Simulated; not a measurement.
Consider In3GaP4.

Input

```
crystal:
  lattice:
    - [6.793744903, -2.0458243232, 0.0059088028]
    - [6.793744903, 2.0458243232, 0.0059088028]
    - [-1.2291474141, 0.0, 6.9957180018]
  atoms:
    - { symbol: Ga, position: [0.0001543397, 0.0001543397, -0.0009497677] }
    - { symbol: In, position: [0.4998570162, 0.4998570162, 0.4997891526] }
    - { symbol: In, position: [0.2522586018, 0.2522586018, 0.7561327617] }
    - { symbol: In, position: [0.7471764829, 0.7471764829, 0.24371607] }
    - { symbol: P, position: [0.556105893, 0.556105893, 0.1698431357] }
    - { symbol: P, position: [0.0613942918, 0.0613942918, 0.7033637954] }
    - { symbol: P, position: [0.8233593847, 0.8233593847, 0.9416332088] }
    - { symbol: P, position: [0.30969399, 0.30969399, 0.4364716436] }
kpoints:
  mp_grid: { grid: [4, 4, 2] }
  band_path:
    path:
      - [0.0, 0.0, 0.0]
      - [-0.273363053, 0.273363053, 0.0]
      - [0.273363053, 0.726636947, 0.0]
      - [0.5, 0.5, 0.0]
      - [0.5, 0.5, -0.5]
      - [0.2656673386, 0.7343326614, -0.5]
      - [-0.2656673386, 0.2656673386, -0.5]
      - [0.0, 0.0, -0.5]
      - [0.0, 0.5, -0.5]
    npoints: 1
hamiltonian:
  xc: pbe0
scf:
  occupations: { method: fixed }
  n_extra_bands: 6
output:
  forces: true
  stress: true
  eigenvalues: true
  write_density: true
  write_potential: true
  elf: true
  volumetric_format: npy
```

Run with:

```sh
dft run input.yaml --threads 4 --pin off --max-ram 6451MiB --backend cpu --events-out ev --progress --plain --runs-dir out
```

Below, planes, directions and counts refer to the conventional cell (a = 13.59 Å, b = 4.09 Å, c = 7.10 Å, α = 90.00°, β = 99.92°, γ = 90.00°).

Space group Cm; started from the ordered alloy on zincblende lattice prototype, which need not be the ambient phase.

Computed with DFT, PBE0, plane waves, PAW.

**What will maps of the valence pseudo-density and electron localisation function show?**

Ga–P (2.37 Å): the density is about 0.54 e/Å³ at the midpoint; the ELF peaks at about 0.90 in the valence shell of P, 0.8 Å from its nucleus, and is about 0.80 at the midpoint.
In–P (2.55 Å): ρ is about 0.46 e/Å³ halfway; the ELF peaks at about 0.90 in the valence shell of P, 0.8 Å from its nucleus, and is about 0.55 at the midpoint.
In–P (2.56 Å): the density is about 0.45 e/Å³ at the midpoint; the ELF peaks at about 0.90 in the valence shell of P, 0.8 Å from its nucleus, and is about 0.55 at the midpoint.

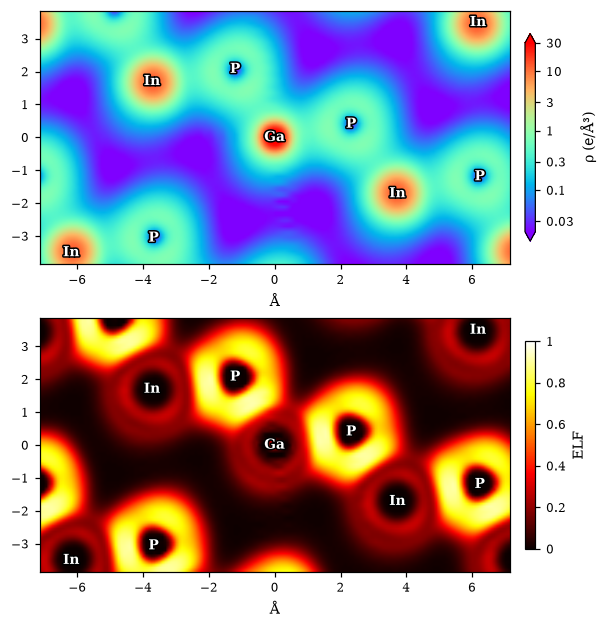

Computed valence pseudo-density and electron localisation function on the (010) plane of the conventional cell, in this order. 

Core electrons are frozen (PAW), and the valence fields are smoothed inside the atomic spheres.

Run time: the PBE0 single point behind this (8 atoms in its input) took 2.1 min on 4 threads of Intel Xeon Platinum 8488C (Sapphire Rapids), with a peak memory of 3.3 GiB. The host was shared, and the program was a development build.
